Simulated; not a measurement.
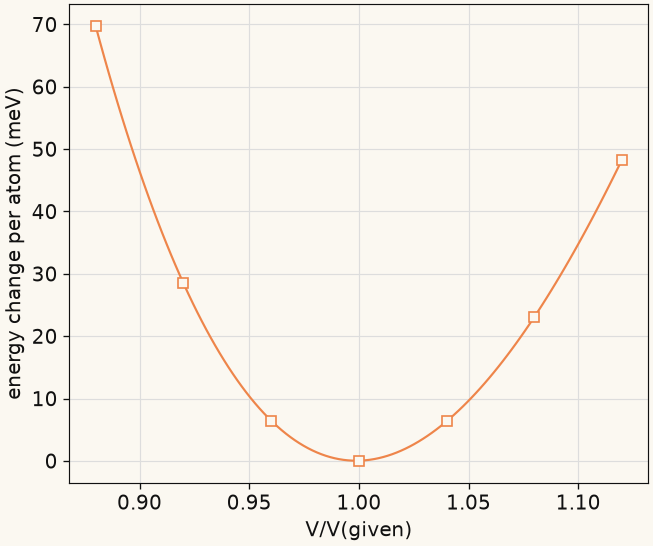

Plotted: energy change per atom against V/V(given) for As, space group Fm-3m (No. 225).

The given structure:
```yaml
crystal:
  lattice:
    - [0.00000, 2.20510, 2.20510]
    - [2.20510, 0.00000, 2.20510]
    - [2.20510, 2.20510, 0.00000]
  atoms:
    - { symbol: As, position: [0.00000, 0.00000, 0.00000] }
```

Calculation: plane-wave DFT, scalar-relativistic PAW made under PBE with cores redone for the functional, no dispersion; the given relaxed cell is scaled uniformly, energy at zero smearing counts from the unscaled cell, pressure at the given Fermi-Dirac smearing is positive in compression. Level: BLYP, no spin polarisation.

wave cutoff 420 eV; smearing width 0.1 eV; k mesh 14×14×14.

V(given) is 21.44 Å³/atom.

This calculation gives: equilibrium volume 21.42 Å³/atom and bulk modulus 59.6 GPa.

Now the level changes from BLYP to PBEsol, each curve being scaled from that level's own relaxed cell. The second calculation uses k mesh 15×15×15. What happens?

The equilibrium volume falls from 21.42 to 18.45 Å³/atom (−14 %) and the bulk modulus rises from 59.6 to 91.5 GPa (+54 %).

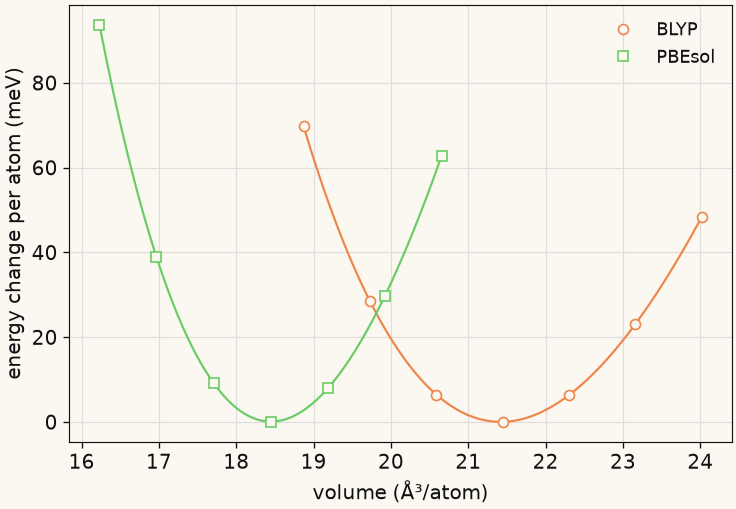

The two results together.

V0 and the bulk modulus come from third-order Birch–Murnaghan fits.

Wall times: PBEsol equation of state (7 runs), 0.47 to 0.76 s each; BLYP equation of state (7 runs), 0.76 to 1.2 s each. They ran on 2 threads (processor not recorded). Each time covers all that its run computed. The program was a development build.
